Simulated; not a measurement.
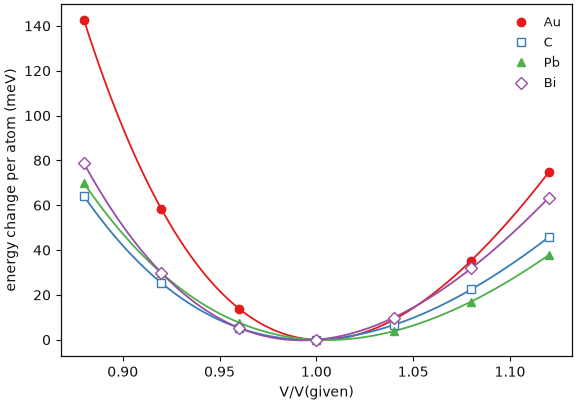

Plotted: energy change per atom against V/V(given), with one curve for each element, for Au, Bi, C and Pb (all in space group Im-3m (No. 229)).

Calculation: plane-wave DFT, scalar-relativistic PAW made under PBE with cores redone for the functional, no dispersion; the given relaxed cell is scaled uniformly, energy at zero smearing counts from the unscaled cell, pressure at the given Fermi-Dirac smearing is positive in compression. Level: revPBE, no spin polarisation.

- wave cutoff: 420 eV
- smearing width: 0.1 eV

Settings that differ: Au: k mesh 15×15×15; C: k mesh 21×21×21; Pb: k mesh 12×12×12; Bi: k mesh 12×12×12; V(given) differs: Au 18.40 Å³/atom, C 6.79 Å³/atom, Pb 32.84 Å³/atom, Bi 32.31 Å³/atom.

Tabulate the plotted points.

Au:
```tsv
V/V(given)	energy change per atom (meV)
0.88	143
0.92	58
0.96	14
1.00	0
1.04	9
1.08	35
1.12	75
```

C:
```tsv
V/V(given)	energy change per atom (meV)
0.88	63.98
0.92	25.38
0.96	5.25
1.00	0.00
1.04	6.62
1.08	22.54
1.12	45.71
```

Pb:
```tsv
V/V(given)	energy change per atom (meV)
0.88	69.84
0.92	29.69
0.96	7.66
1.00	0.00
1.04	3.84
1.08	17.00
1.12	37.77
```

Bi:
```tsv
V/V(given)	energy change per atom (meV)
0.88	78.62
0.92	29.82
0.96	5.33
1.00	0.00
1.04	9.90
1.08	31.86
1.12	63.35
```

Run times: 28 timed runs behind this (revPBE equation of state) took 0.7 to 1.9 s of wall time each (median 0.99 s), on 2 threads of Arm Neoverse V1 (where recorded). Some hosts were shared, so the times are rough. The program was a development build.
